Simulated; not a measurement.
System: NbP, space group P6_3/mmc (No. 194), 4 atoms in the cell.

```cif
data_structure
_symmetry_space_group_name_H-M 'P6_3/mmc'
_symmetry_Int_Tables_number 194
_cell_length_a 3.3145
_cell_length_b 3.3145
_cell_length_c 6.7227
_cell_angle_alpha 90.000
_cell_angle_beta 90.000
_cell_angle_gamma 120.000
_cell_volume 63.96
loop_
_atom_site_label
_atom_site_type_symbol
_atom_site_symmetry_multiplicity
_atom_site_Wyckoff_symbol
_atom_site_fract_x
_atom_site_fract_y
_atom_site_fract_z
_atom_site_occupancy
Nb1 Nb 2 a 0.00000 0.00000 0.00000 1
P1 P 2 c 0.33333 0.66667 0.25000 1
```

Level of theory: DFT PBEsol, scalar-relativistic, plane waves, PAW, no spin polarisation, 18×18×8 k mesh, 420 eV cutoff, Gaussian smearing of 0.1 eV.

What does the calculation give for the electronic structure? The path is Γ–M–K–Γ–A–L–H–A|L–M|H–K.

A metal: 3 bands cross the Fermi level along this path. The last band that the electron count would fill rises to 0.39 eV above the Fermi level between Γ and A, leaving holes there, and the next band dips to 0.19 eV below it between K and Γ, holding electrons: an overlap of 0.58 eV. Bands cross the Fermi level on Γ–M, M–K, K–Γ, Γ–A, A–L and H–A, and not on L–H, L–M and H–K. At M the nearest levels lie 0.39 eV below and 0.77 eV above the Fermi level.

The structure is an invented one, so it need not be a known or stable phase. The cell is at −5 GPa in this functional.

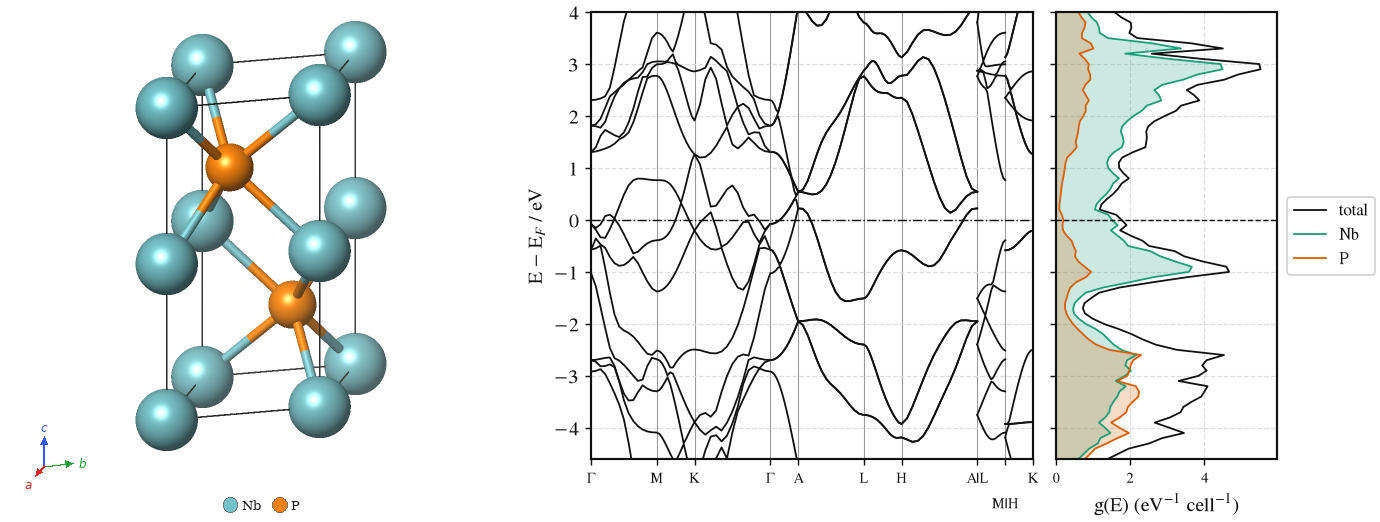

Band structure and density of states, beside the structure. Energies are counted from the Fermi level. The partial curves are projected on Löwdin-orthogonalised atomic shells.

Timing: the PBEsol single point behind this (4 atoms in its input) took 62 s of wall time on one thread of Arm Neoverse V1, with a peak memory of 0.58 GiB. Command: `dft run input.yaml --threads 1 --pin off --max-ram 3072MiB --backend cpu --events-out ev --progress --plain --runs-dir out`. The host was shared with other jobs. The program was a development build.
